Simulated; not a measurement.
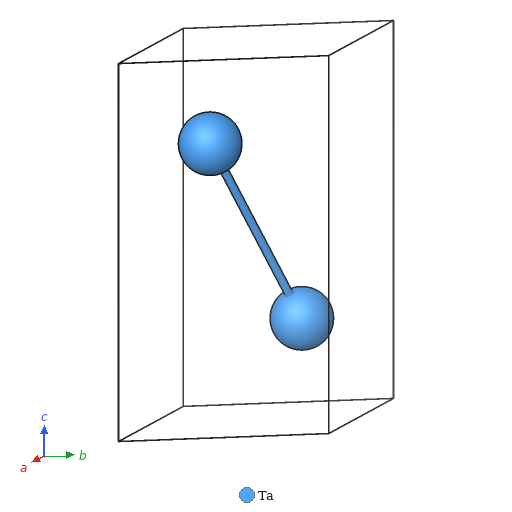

System: Ta, space group P6_3/mmc (No. 194). The picture shows the conventional cell.

The given structure:
```
Ta
1.0
     2.86335    0.00000    0.00000
    -1.43167    2.47973    0.00000
     0.00000    0.00000    5.10277
Ta
2
Direct
  0.33333 0.66667 0.25000
  0.66667 0.33333 0.75000
```

Method: plane-wave DFT, scalar-relativistic PAW made under PBE with cores redone for the functional, no dispersion; the given relaxed cell is scaled uniformly, energy at zero smearing counts from the unscaled cell, pressure at the given Fermi-Dirac smearing is positive in compression. Level: PBEsol, no spin polarisation.

wave cutoff 420 eV; smearing width 0.1 eV; k mesh 14×14×7.

V(given) is 18.12 Å³/atom.

What does the calculation give for the energy change per atom and pressure against V/V(given)? The V/V(given) takes the values 0.88, 0.92, 0.96, 1.00, 1.04, 1.08, 1.12.

A third-order Birch–Murnaghan fit gives V0 = 18.13 Å³/atom, B0 = 201 GPa and B′ = 3.7. The energy change per atom is 202 meV at V/V(given) 0.88 and 136 meV at 1.12; the lowest computed point is at V/V(given) 1.00 (0 meV). The pressure falls from 32.82 GPa at V/V(given) 0.88 to −18.12 GPa at 1.12, and changes sign near 1.00.

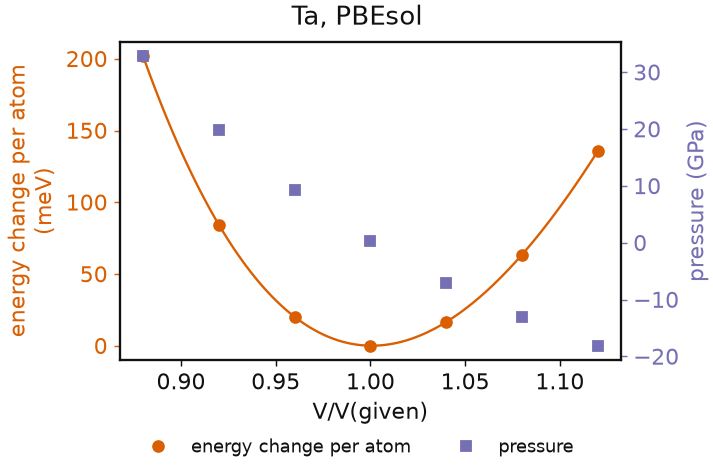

Cost: 7 timed runs behind this (PBEsol equation of state; inputs of 2 atoms) needed 1.5 to 2.2 s of wall time each (median 1.6 s), on 2 threads (processor not recorded). The program was a development build.
